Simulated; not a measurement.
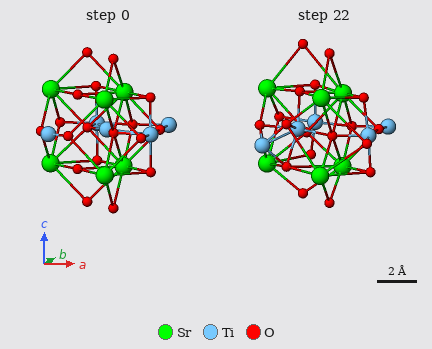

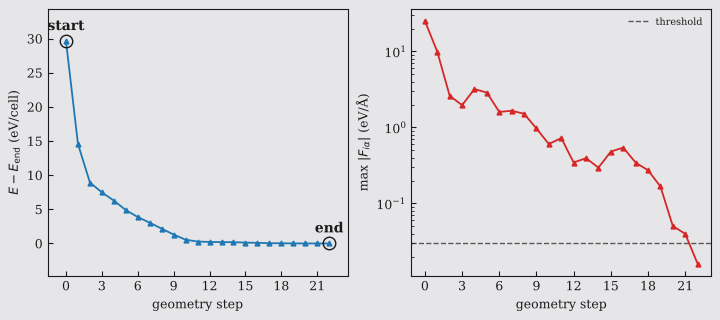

First and last geometry of a relaxation of a defect cell of composition Sr8Ti9O24 (cell charge +1), with the history of the run. The picture is a ball-and-stick view of the atoms within 4.2 Å of the atom that moves most (axes of the cell of the calculation (origin shifted)), seen slightly off an axis.

Level of theory: DFT, PBEsol, PAW, plane waves.

Input file:
```yaml
crystal:
  lattice:
    - [7.782821, 0.000000, 0.000000]
    - [0.000000, 7.782821, 0.000000]
    - [0.000000, 0.000000, 7.782821]
  atoms:
    - { symbol: Sr, position: [0.994626, 0.000734, 0.001746] }
    - { symbol: Sr, position: [0.006613, 0.998285, 0.500506] }
    - { symbol: Sr, position: [0.998192, 0.500827, 0.002963] }
    - { symbol: Sr, position: [0.001006, 0.500180, 0.499094] }
    - { symbol: Sr, position: [0.501729, 0.000491, 0.997668] }
    - { symbol: Sr, position: [0.499975, 0.000693, 0.504622] }
    - { symbol: Sr, position: [0.499130, 0.500700, 0.000060] }
    - { symbol: Sr, position: [0.505293, 0.498630, 0.496533] }
    - { symbol: Ti, position: [0.090688, 0.090033, 0.249939], spin: 0.125 }
    - { symbol: Ti, position: [0.254270, 0.248461, 0.751128] }
    - { symbol: Ti, position: [0.251045, 0.751287, 0.250037] }
    - { symbol: Ti, position: [0.247372, 0.746332, 0.752120] }
    - { symbol: Ti, position: [0.750063, 0.248717, 0.248956] }
    - { symbol: Ti, position: [0.750856, 0.253233, 0.745803] }
    - { symbol: Ti, position: [0.745505, 0.748595, 0.253389] }
    - { symbol: Ti, position: [0.753054, 0.751532, 0.746973] }
    - { symbol: Ti, position: [0.409631, 0.407460, 0.253477], spin: 0.125 }
    - { symbol: O, position: [0.250256, 0.250313, 0.002124], spin: 0.125 }
    - { symbol: O, position: [0.250032, 0.251622, 0.500043], spin: 0.125 }
    - { symbol: O, position: [0.252411, 0.752157, 0.999541] }
    - { symbol: O, position: [0.244797, 0.751726, 0.497858] }
    - { symbol: O, position: [0.753168, 0.246756, 0.997303] }
    - { symbol: O, position: [0.750248, 0.247976, 0.496884] }
    - { symbol: O, position: [0.746479, 0.750070, 0.999466] }
    - { symbol: O, position: [0.749724, 0.750191, 0.498443] }
    - { symbol: O, position: [0.997715, 0.250768, 0.249282], spin: 0.125 }
    - { symbol: O, position: [0.002219, 0.250686, 0.752152] }
    - { symbol: O, position: [0.998822, 0.747778, 0.248466] }
    - { symbol: O, position: [0.996294, 0.743674, 0.748860] }
    - { symbol: O, position: [0.497406, 0.249703, 0.251266], spin: 0.125 }
    - { symbol: O, position: [0.496269, 0.246008, 0.747673] }
    - { symbol: O, position: [0.495403, 0.753322, 0.248553] }
    - { symbol: O, position: [0.500894, 0.751511, 0.751704] }
    - { symbol: O, position: [0.250134, 0.001935, 0.252824], spin: 0.125 }
    - { symbol: O, position: [0.248978, 0.004392, 0.752903] }
    - { symbol: O, position: [0.251584, 0.503027, 0.250752], spin: 0.125 }
    - { symbol: O, position: [0.249876, 0.501558, 0.753375] }
    - { symbol: O, position: [0.750540, 0.003169, 0.253751] }
    - { symbol: O, position: [0.749768, 0.998603, 0.745304] }
    - { symbol: O, position: [0.748156, 0.504441, 0.250783] }
    - { symbol: O, position: [0.750714, 0.497828, 0.752024] }
  symmetry: { detect: false }
kpoints:
  mp_grid: { grid: [1, 1, 1], shift: [0.25, 0.25, 0.25] }
hamiltonian:
  xc: pbesol
total_charge: 1
magnetization:
  spin_polarized: true
scf:
  occupations: { method: fermi_dirac, width: 0.01 }
relax:
  f_tol: 0.03
  max_steps: 80
  escape_saddle: false
  adjacent_minimum: "off"
output:
  forces: true
  eigenvalues: true
  populations: true
  charged_corrections: { epsilon: 300 }
```

Run as
```bash
dft run in.yaml --threads 7 --pin off --max-ram 13300MiB --runs-dir r --events-out ev --progress --plain
```

What do the curves and the structures tell?

Answer. It converged. The atom that moves furthest is Ti17 (1.54 Å along [−1 −1 0]). By element the largest moves are Ti 1.54 Å, Sr 0.77 Å, O 0.70 Å. The cell stays as it was. Among the contacts that change: Ti17–O26 3.430 → 2.018 Å, Ti17–O34 3.391 → 2.060 Å, Ti9–O20 3.507 → 2.251 Å, Sr7–Ti17 2.214 → 3.400 Å. New near contacts form, among them: Ti17–O18 (2.62 → 2.05 Å), Ti17–O19 (2.59 → 1.94 Å), Ti17–O26 (3.43 → 2.02 Å), Ti17–O34 (3.39 → 2.06 Å). Bond angles that change, for instance: O30–Ti17–O36 150.2° → 93.0°, O26–Ti9–O34 149.0° → 93.9°, Ti13–Ti9–O34 176.0° → 126.5°. Over 22 geometry steps the energy falls by 29.638 eV per cell of the calculation. Largest force component: 25 eV/Å at the start, 0.016 eV/Å at the end. The program noted that the starting moments weren't kept.

Limits of the set-up: the periodic images lie only 7.8 Å apart, so the values are limited by the cell's size; the cell is charged, on a uniform background, and energies carry no finite-size correction.

Time and hardware: the PBEsol relaxation behind this (41 atoms in its input) took 3.8 min on 7 threads of Arm Neoverse V2. The host was shared, so the time is rough. The program was a development build.
